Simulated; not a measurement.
Ni

```yaml
crystal:
  lattice:
    - [5.15681, 0.00000, 0.00000]
    - [0.00000, 5.15681, 0.00000]
    - [0.00000, 0.00000, 5.15681]
  atoms:
    - { symbol: Ni, position: [0.75000, 0.25000, 0.25000] }
    - { symbol: Ni, position: [0.25000, 0.75000, 0.25000] }
    - { symbol: Ni, position: [0.25000, 0.25000, 0.75000] }
    - { symbol: Ni, position: [0.75000, 0.75000, 0.75000] }
    - { symbol: Ni, position: [0.50000, 0.00000, 0.00000] }
    - { symbol: Ni, position: [0.00000, 0.50000, 0.00000] }
    - { symbol: Ni, position: [0.00000, 0.00000, 0.50000] }
    - { symbol: Ni, position: [0.50000, 0.50000, 0.50000] }
```

Space group Fd-3m; set up as Ni, diamond; a generated structure, not necessarily the stable one; changed on purpose from its base cell (volume × 1.08); computed pressure about −6 GPa in this cell; spin-polarised.

All numbers below come from DFT, r2SCAN, plane waves (500 eV) with PAW, scalar-relativistic.

**What will maps of the valence pseudo-density, electron localisation function and spin density show?**

Ni–Ni (2.23 Å): the density is about 0.52 e/Å³ at the midpoint; the ELF is about 0.30 at the midpoint: no shared electron pair shows on this line.
The largest spin moments sit on Ni: +1.0 μB (×8) in one cell of 8 atoms: parallel main moments (a ferromagnetic arrangement) in this solution. The cell of the calculation (2 atoms) carries 1.8 μB of net spin moment.

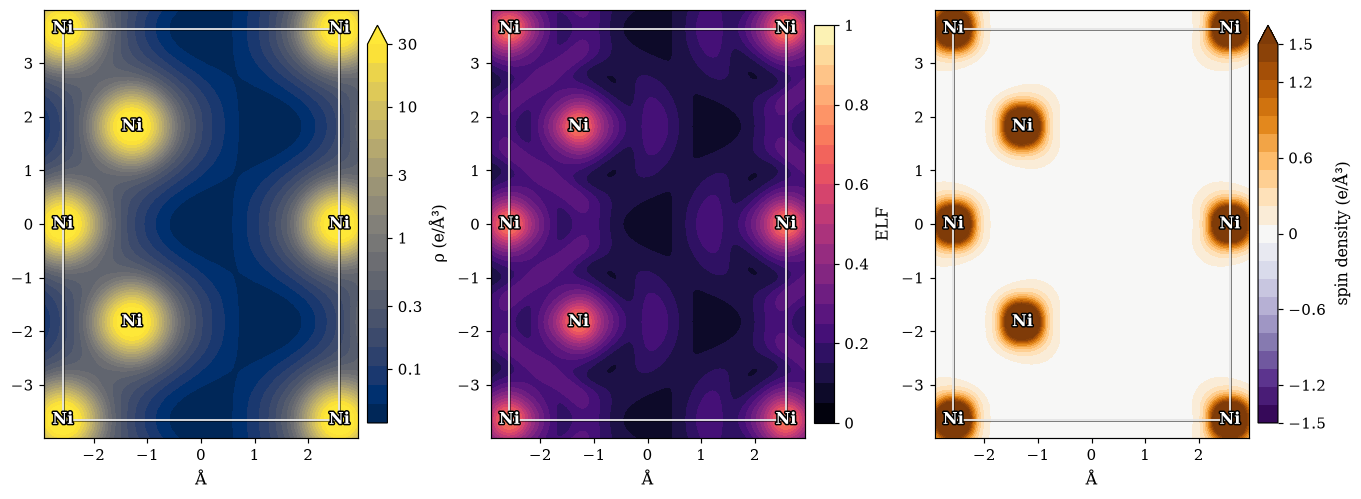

Computed valence pseudo-density, electron localisation function and spin density on the (110) plane of the conventional cell, in this order. 

Core electrons are frozen (PAW), and the valence fields are smoothed inside the atomic spheres.

Run time: the r2SCAN equation of state behind this (2 atoms in its input) took 45 s on one thread of Intel Xeon Platinum 8259CL (Skylake/Cascade Lake). Command: `dft run input.yaml --threads 1 --pin off --max-ram 3584MiB --backend cpu --events-out ev --progress --plain --runs-dir out`. The host was shared with other jobs. The program was a development build.
